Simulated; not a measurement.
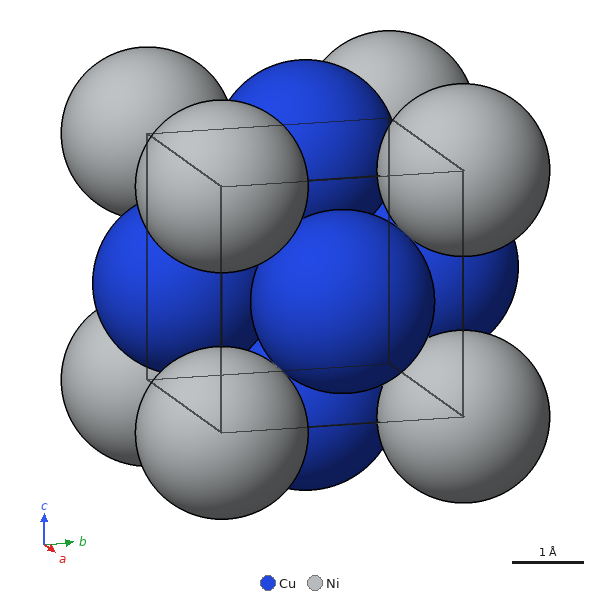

Space-filling drawing of the structure, looking slightly off an axis. Lines trace the edges of the conventional unit cell.

Cu₃Ni, Cu₃Au (L1₂) type, space group Pm-3m (No. 221), a = 3.596 Å, b = 3.596 Å, c = 3.596 Å, α = 90.00°, β = 90.00°, γ = 90.00°. The initial geometry was a structure type filled with these elements by a generator (whether the compound takes this form wasn't checked). Earlier steps of the study, as a rule a relaxation of our own, may have changed the cell and positions, so they can lie some per cent off the listed ones. A calculation with the program used it as input.

This one geometry was computed with an electronic-structure code (DFT, plane waves, PAW) at three levels of theory: LDA, r2SCAN and PBE.

Which level gives the highest pressure at this volume, and what does that say about its equilibrium volume?

Answer. Highest: PBE (0.0 GPa), which points to the largest equilibrium volume. Lowest, with the smallest volume: LDA (-14.8 GPa). Levels within 0.5 GPa of each other can't be told apart.

How does the band gap change with the level of theory?

Answer. All levels give a metal.

Collect the results in a table.

Answer.
| level | cutoff (eV) | k-mesh of the run's cell | gap (eV) | pressure (GPa) |
| --- | --- | --- | --- | --- |
| LDA | 420 | 14×14×14 | metal | -14.8 |
| r2SCAN | 500 | 14×14×14 | metal | -7.0 |
| PBE | 420 | 14×14×14 | metal | 0.0 |

Gaps are taken on the k-mesh or band path of each run.

Wall times with 4 atoms in the input: PBE single point, 55 s; LDA single point, 61 s; r2SCAN single point, 93 s. They ran on one thread of Arm Neoverse V2. Launch command: `dft run input.yaml --threads 1 --pin off --max-ram 2560MiB --backend cpu --events-out ev --progress --plain --runs-dir out`. Each time covers all that its run computed. The hosts were shared, so the times are rough. The program was a development build.
